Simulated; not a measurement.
Single-point calculation of Cs₂PdBr₆ (part 2 of 2)

The same run, continued: Cs₂PdBr₆ (I-42m, 9 atoms in the cell); DFT, r2SCAN+rVV10, plane waves, PAW, no spin polarisation; cutoff 500 eV, 6×6×6 k-mesh, Fermi–Dirac smearing of 0.03 eV. The structure was built on a prototype by a generator; it need not be a known phase. The geometry comes from this level: r2scan-rvv10.

Geometry of the input (Å; fractional positions):
```
-3.4817  3.4817  8.6208
3.4817  -3.4817  8.6208
3.4817  3.4817  -8.6208
Cs 0.2992  0.2992  -0.0000
Cs 0.7008  0.7008  0.0000
Pd 0.0000  0.0000  0.0000
Br 0.7339  0.0622  0.0000
Br 0.0622  0.7339  -0.0000
Br 0.9378  0.9378  0.6717
Br 0.2661  0.2661  0.3283
Br 0.2500  0.7500  0.5000
Br 0.7500  0.2500  0.5000
```

**File rho_z.tsv**
```
# z_ang	rho[e/angstrom^3]
# format = dft-planar-average/11
# lattice	-3.481706544	3.481706544	8.620787249
# lattice	3.481706544	-3.481706544	8.620787249
# lattice	3.481706544	3.481706544	-8.620787249
# sites	9
# site	55	0.000000000	0.000000000	5.159265689
# site	55	0.000000000	0.000000000	12.082308808
# site	46	0.000000000	0.000000000	0.000000000
# site	35	-2.338523095	2.338523095	6.862605338
# site	35	2.338523095	-2.338523095	6.862605338
# site	35	2.338523095	2.338523095	10.378969159
# site	35	1.143183449	1.143183449	1.758181911
# site	35	3.481706544	-0.000000000	4.310393624
# site	35	-0.000000000	3.481706544	4.310393624
0.000000	3.986022e-1
0.122566	3.966974e-1
0.245133	3.910412e-1
0.367699	3.817827e-1
0.490265	3.691063e-1
0.612831	3.532017e-1
0.735398	3.343006e-1
0.857964	3.127759e-1
0.980530	2.892464e-1
1.103096	2.646096e-1
1.225663	2.399545e-1
1.348229	2.163703e-1
1.470795	1.947303e-1
1.593361	1.755499e-1
1.715928	1.589804e-1
1.838494	1.449205e-1
1.961060	1.331643e-1
2.083626	1.235021e-1
2.206193	1.157479e-1
2.328759	1.097304e-1
2.451325	1.052951e-1
2.573891	1.023251e-1
2.696458	1.007568e-1
2.819024	1.005674e-1
2.941590	1.017413e-1
3.064156	1.042344e-1
3.186723	1.079486e-1
3.309289	1.127118e-1
3.431855	1.182624e-1
3.554421	1.242478e-1
3.676988	1.302454e-1
3.799554	1.358081e-1
3.922120	1.405270e-1
4.044686	1.440998e-1
4.167253	1.463862e-1
4.289819	1.474353e-1
4.412385	1.474698e-1
4.534951	1.468323e-1
4.657518	1.459110e-1
4.780084	1.450661e-1
4.902650	1.445704e-1
5.025216	1.445704e-1
5.147783	1.450661e-1
5.270349	1.459110e-1
5.392915	1.468323e-1
5.515481	1.474698e-1
5.638048	1.474353e-1
5.760614	1.463862e-1
5.883180	1.440998e-1
6.005746	1.405270e-1
6.128313	1.358081e-1
6.250879	1.302454e-1
6.373445	1.242478e-1
6.496011	1.182624e-1
6.618578	1.127118e-1
6.741144	1.079486e-1
6.863710	1.042344e-1
6.986276	1.017413e-1
7.108843	1.005674e-1
7.231409	1.007568e-1
7.353975	1.023251e-1
7.476541	1.052951e-1
7.599108	1.097304e-1
7.721674	1.157479e-1
7.844240	1.235021e-1
7.966806	1.331643e-1
8.089373	1.449205e-1
8.211939	1.589804e-1
8.334505	1.755499e-1
8.457071	1.947303e-1
8.579638	2.163703e-1
8.702204	2.399545e-1
8.824770	2.646096e-1
8.947336	2.892464e-1
9.069903	3.127759e-1
9.192469	3.343006e-1
9.315035	3.532017e-1
9.437602	3.691063e-1
9.560168	3.817827e-1
9.682734	3.910412e-1
9.805300	3.966974e-1
```

**File v_z.tsv**
```
# z_ang	v_es[eV]	v_tot[eV]
# format = dft-planar-average/11
# xc	r2scan
# density_cutoff_ev	2500
# datasets	Cs=:simpson_from_first_knot:soft:shift=0	Pd=:simpson_from_first_knot:soft:shift=0	Br=:simpson_from_first_knot:soft:shift=0
# lattice	-3.481706544	3.481706544	8.620787249
# lattice	3.481706544	-3.481706544	8.620787249
# lattice	3.481706544	3.481706544	-8.620787249
# sites	9
# site	55	0.000000000	0.000000000	5.159265689
# site	55	0.000000000	0.000000000	12.082308808
# site	46	0.000000000	0.000000000	0.000000000
# site	35	-2.338523095	2.338523095	6.862605338
# site	35	2.338523095	-2.338523095	6.862605338
# site	35	2.338523095	2.338523095	10.378969159
# site	35	1.143183449	1.143183449	1.758181911
# site	35	3.481706544	-0.000000000	4.310393624
# site	35	-0.000000000	3.481706544	4.310393624
0.000000	-2.840228e0	-1.220290e1
0.122566	-2.797135e0	-1.214273e1
0.245133	-2.668742e0	-1.195432e1
0.367699	-2.457643e0	-1.163035e1
0.490265	-2.167846e0	-1.118689e1
0.612831	-1.804550e0	-1.065630e1
0.735398	-1.374021e0	-1.006043e1
0.857964	-8.839069e-1	-9.402271e0
0.980530	-3.432257e-1	-8.682248e0
1.103096	2.367505e-1	-7.912534e0
1.225663	8.392612e-1	-7.115996e0
1.348229	1.440639e0	-6.320131e0
1.470795	2.012849e0	-5.556002e0
1.593361	2.528545e0	-4.855849e0
1.715928	2.966754e0	-4.244144e0
1.838494	3.317180e0	-3.731065e0
1.961060	3.581755e0	-3.314779e0
2.083626	3.772333e0	-2.986284e0
2.206193	3.904900e0	-2.731534e0
2.328759	3.992604e0	-2.535746e0
2.451325	4.043558e0	-2.389431e0
2.573891	4.065620e0	-2.287401e0
2.696458	4.068967e0	-2.223279e0
2.819024	4.061145e0	-2.189862e0
2.941590	4.042316e0	-2.185289e0
3.064156	4.005223e0	-2.218000e0
3.186723	3.938974e0	-2.303316e0
3.309289	3.834752e0	-2.452123e0
3.431855	3.690192e0	-2.661360e0
3.554421	3.510935e0	-2.913818e0
3.676988	3.309409e0	-3.186815e0
3.799554	3.101856e0	-3.462278e0
3.922120	2.904882e0	-3.729880e0
4.044686	2.732460e0	-3.982332e0
4.167253	2.593998e0	-4.210434e0
4.289819	2.493547e0	-4.404470e0
4.412385	2.430804e0	-4.557907e0
4.534951	2.401654e0	-4.668624e0
4.657518	2.397158e0	-4.739083e0
4.780084	2.404802e0	-4.776361e0
4.902650	2.412375e0	-4.790848e0
5.025216	2.412375e0	-4.790848e0
5.147783	2.404802e0	-4.776361e0
5.270349	2.397158e0	-4.739083e0
5.392915	2.401654e0	-4.668624e0
5.515481	2.430804e0	-4.557907e0
5.638048	2.493547e0	-4.404470e0
5.760614	2.593998e0	-4.210434e0
5.883180	2.732460e0	-3.982332e0
6.005746	2.904882e0	-3.729880e0
6.128313	3.101856e0	-3.462278e0
6.250879	3.309409e0	-3.186815e0
6.373445	3.510935e0	-2.913818e0
6.496011	3.690192e0	-2.661360e0
6.618578	3.834752e0	-2.452123e0
6.741144	3.938974e0	-2.303316e0
6.863710	4.005223e0	-2.218000e0
6.986276	4.042316e0	-2.185289e0
7.108843	4.061145e0	-2.189862e0
7.231409	4.068967e0	-2.223279e0
7.353975	4.065620e0	-2.287401e0
7.476541	4.043558e0	-2.389431e0
7.599108	3.992604e0	-2.535746e0
7.721674	3.904900e0	-2.731534e0
7.844240	3.772333e0	-2.986284e0
7.966806	3.581755e0	-3.314779e0
8.089373	3.317180e0	-3.731065e0
8.211939	2.966754e0	-4.244144e0
8.334505	2.528545e0	-4.855849e0
8.457071	2.012849e0	-5.556002e0
8.579638	1.440639e0	-6.320131e0
8.702204	8.392612e-1	-7.115996e0
8.824770	2.367505e-1	-7.912534e0
8.947336	-3.432257e-1	-8.682248e0
9.069903	-8.839069e-1	-9.402271e0
9.192469	-1.374021e0	-1.006043e1
9.315035	-1.804550e0	-1.065630e1
9.437602	-2.167846e0	-1.118689e1
9.560168	-2.457643e0	-1.163035e1
9.682734	-2.668742e0	-1.195432e1
9.805300	-2.797135e0	-1.214273e1
```

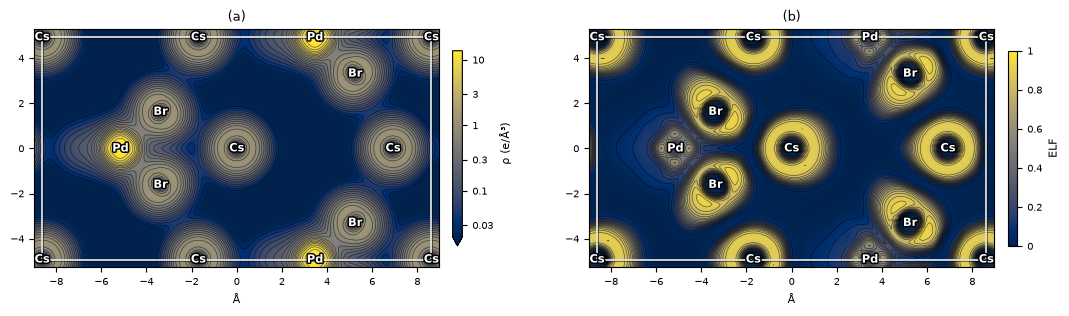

*(a) valence charge density (pseudo); (b) ELF on the (11̄0) plane of the conventional cell.*

Atoms in the plane: Cs, Pd and Br. Pd–Br (2.39 Å): ρ at the midpoint is about 0.61 e/Å³; the ELF is about 0.40 at the midpoint. Cs–Br (3.72 Å): ρ at the midpoint is about 0.05 e/Å³; the ELF is about 0 at the midpoint (a contact without a shared pair). Cs–Br (3.77 Å): ρ is about 0.05 e/Å³ halfway; the ELF is about 0.05 at the midpoint (a contact without a shared pair). The density dies away to nearly zero in the voids. The strong features right at Cs and Pd lie inside the PAW spheres (semicore, d or f shells) and say nothing about bonding. In a PAW calculation such maps are meaningful between the atoms, not at the nuclei.

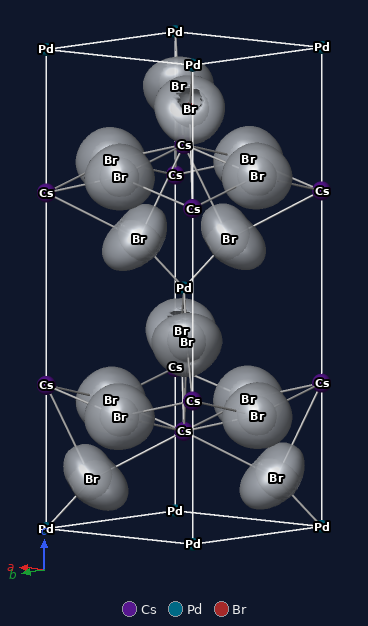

*Isosurface of the ELF at 0.8 (grey), seen at an oblique angle. Only the valence region is drawn (cores and ρ < 0.01 e/Å³ removed). Sticks mark near contacts. The outline is the cell set on symmetry axes.*

Profiles from the grid: Pd–Br (2.39 Å): the ELF is about 0.40 at the midpoint. Cs–Br (3.58 Å): the ELF is about 0.05 at the midpoint, which marks a contact without a shared pair.

**Summary**

- outcome: converged
- space group (tolerance 0.01 Å): I-42m (121)
- electrons treated: 78
- free energy: −35107.3213 eV
- Fermi energy: 0.815 eV
- band gap: 0.22 eV
- pressure: 0.00 GPa
- largest force (length of the vector): 0.001 eV/Å
- hardware: 4 threads of Arm Neoverse V1, 24 GiB of memory available, shared host
- wall time: 75 s (CPU time 4.8 min)
- peak memory: 3.1 GiB

**Notes**

The program warns: the exchange-correlation potential is rough where the density is thin.
